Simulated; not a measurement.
# Calculations on Na16H

## 1. Relaxation

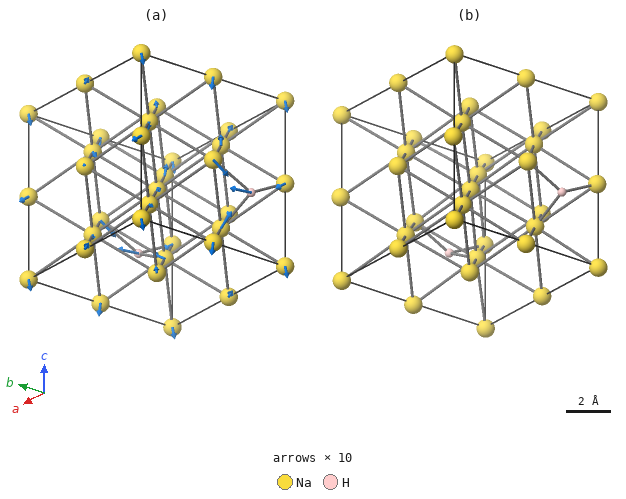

The structure of a defect cell of composition Na16H before (left) and after (right) a relaxation, at one scale. The blue arrows give the displacements, magnified 10 times.

Style: ball-and-stick. Shown: the cell of the calculation, from a free direction.

It is an interstitial H in bcc Na. The run prepares the start of a later molecular dynamics calculation, from a guessed geometry.

The calculation used DFT PBE, scalar-relativistic, plane waves, PAW. Settings: plane-wave cutoff 420 eV; k-point mesh 2 × 2 × 2; occupations fermi dirac; smearing width 0.05 eV; no spin polarisation; atoms relaxed in a fixed cell; force threshold 0.08 eV/Å; at most 25 steps.

What changed between the two?

Over 2 geometry steps the energy falls by 31.4 meV per cell of the calculation. The largest force component goes from 0.12 to 0.05 eV/Å. The H atom moves most: 0.13 Å along +b. Largest moves by element: H 0.13 Å, Na 0.11 Å. The cell doesn't change. Near-neighbour distances that change, for instance: H–Na 2.457 → 2.239 Å, Na–Na 3.663 → 3.492 Å, Na–Na 3.663 → 3.525 Å, H–Na 2.378 → 2.266 Å. Among the angles between lasting bonds that change: Na–H–Na 104.6° → 101.0°, Na–H–Na 104.5° → 101.0°, Na–H–Na 98.5° → 101.6°. The run took 20 s on 2 threads of Intel(R) Xeon(R) Platinum 8488C (Sapphire Rapids), on a shared host, peak memory 1 GiB.

Limits of the set-up: the k-point mesh may be coarse for a cell with partly filled bands; the program's low-accuracy preset was used; the periodic images lie only 8.5 Å apart, so the values are limited by the cell's size.

## 2. Dynamics

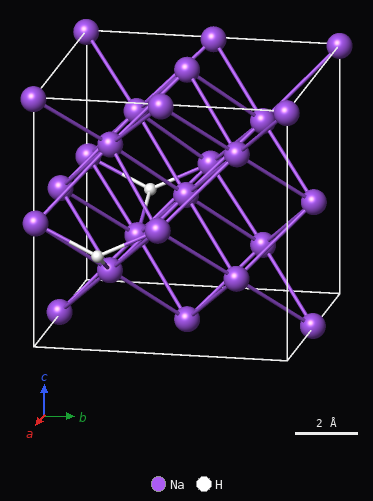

Starting frame of a dynamics run of Na with an interstitial H (17 atoms in the cell). A ball-and-stick model of the simulation cell, seen slightly off an axis. Bonds to atoms that aren't drawn are left out.

All numbers below come from DFT PBE, scalar-relativistic, plane waves, PAW.

The input:
```yaml
accuracy: low
crystal:
  lattice:
    - [8.46, 0.0, 0.0]
    - [0.0, 8.46, 0.0]
    - [0.0, 0.0, 8.46]
  atoms:
    - { symbol: Na, position: [-7.48e-06, -0.00163196, -0.00695467] }
    - { symbol: Na, position: [0.49998782, -0.0027025, 0.00479035] }
    - { symbol: Na, position: [-7.27e-06, 0.50110549, -0.00832912] }
    - { symbol: Na, position: [4.34e-06, 0.00674677, 0.49495141] }
    - { symbol: Na, position: [0.23980717, 0.25024068, 0.25671808] }
    - { symbol: Na, position: [0.49998806, 0.50085103, 0.00424861] }
    - { symbol: Na, position: [0.49998211, 0.00117301, 0.5015591] }
    - { symbol: Na, position: [0.76014322, 0.25024098, 0.25668967] }
    - { symbol: Na, position: [4.43e-06, 0.48913516, 0.49284925] }
    - { symbol: Na, position: [0.24797757, 0.7483198, 0.24809577] }
    - { symbol: Na, position: [0.25100419, 0.24929348, 0.75740855] }
    - { symbol: Na, position: [0.49998262, 0.49692841, 0.5020888] }
    - { symbol: Na, position: [0.75200299, 0.74831963, 0.24810161] }
    - { symbol: Na, position: [0.74899212, 0.24929321, 0.75739175] }
    - { symbol: Na, position: [0.2522747, 0.74889166, 0.74590533] }
    - { symbol: Na, position: [0.74770658, 0.74889164, 0.74589908] }
    - { symbol: H, position: [2.182e-05, 0.25157183, 0.37607424] }
basis:
  ecutwfc: 420.0
kpoints:
  mp_grid: { grid: [2, 2, 2] }
hamiltonian:
  xc: pbe
scf:
  occupations: { method: fermi_dirac, width: 0.05 }
  lower_state_search: "off"
md:
  timestep: 0.5
  n_steps: 250
  ensemble: nvt_nose_hoover
  temperature: 600.0
  initial_velocities: maxwell_boltzmann
  seed: 822273
  nose_hoover: { tau: 100.0, chain_length: 3 }
```

Launched with:
```bash
dft run input.yaml --threads 2 --pin off --max-ram 5120MiB --backend cpu --events-out ev --progress --plain --runs-dir out
```

Question: Predict how the run goes.

Answer: The mean temperature in the second half is 222 K (standard deviation 74 K). That is still far from the set 600 K: the thermostat hasn't settled it within this run. The potential energy still changes at the end, so equilibrium isn't shown. The potential energy in the second half lies on average 53.4 meV per atom above the first frame. In the second half of the run the atoms are, in the root-mean-square, this far from where they began (common drift taken out): Na 0.46 Å, H 0.44 Å. That is small against the typical shortest distance between atoms in the first frame, about 3.6 Å: the atoms vibrate about their sites and the arrangement holds.

Along the run (each row but the first and the last is the mean over the interval that it begins):

| time (fs) | potential energy (meV/atom) | T (K) |
| --- | --- | --- |
| 0.0 | 0.0 | 600 |
| 20.5 | 20.4 | 435 |
| 41.0 | 44.5 | 246 |
| 61.5 | 58.5 | 146 |
| 82.0 | 55.1 | 199 |
| 102.5 | 47.8 | 301 |
| 123.0 | 44.1 | 356 |

The paths of the atoms:

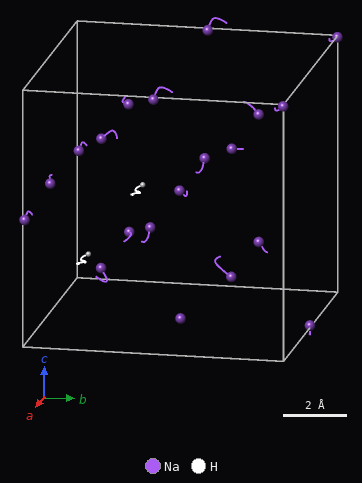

Limits of the set-up: the k-point mesh may be coarse for a cell with partly filled bands; the program's low-accuracy preset was used; the periodic images lie only 8.5 Å apart, so the values are limited by the cell's size.

Cost: 15 min on 2 threads of Intel(R) Xeon(R) Platinum 8488C (Sapphire Rapids), with other jobs on the host, peak memory 1.2 GiB.

## 3. Dynamics

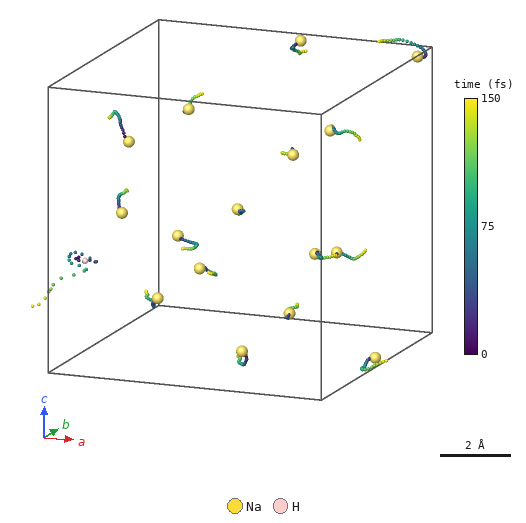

A Born-Oppenheimer molecular dynamics run of Na with an interstitial H (17 atoms in the cell), 150 fs long. It starts from the last geometry of an earlier run, with fresh velocities. Dots mark each atom's position at evenly spaced times, coloured by time; spheres stand at the starting positions. Seen slightly off an axis in the simulation cell.

Method: DFT PBE, scalar-relativistic, plane waves, PAW. Run with plane-wave cutoff 420 eV; k-point mesh 2 × 2 × 2; Fermi-Dirac smearing 0.05 eV; low-accuracy preset; Langevin thermostat (NVT); set temperature 840 K; time step 0.5 fs; friction 0.02 per fs.

**What do the traces tell about the motion?**

In the second half of the run the atoms are, in the root-mean-square, this far from where they began (common drift taken out): H 1.25 Å, Na 0.63 Å. Against the typical shortest distance between atoms in the first frame, about 3.3 Å these are large excursions, but over 150 fs one can't yet tell strong vibration from the start of diffusion.

Limits of the set-up: the k-point mesh may be coarse for a cell with partly filled bands; the program's low-accuracy preset was used; the periodic images lie only 8.5 Å apart, so the values are limited by the cell's size.

The run took 24 min on 2 threads of Intel(R) Xeon(R) Platinum 8488C (Sapphire Rapids), on a shared host, peak memory 1.3 GiB.
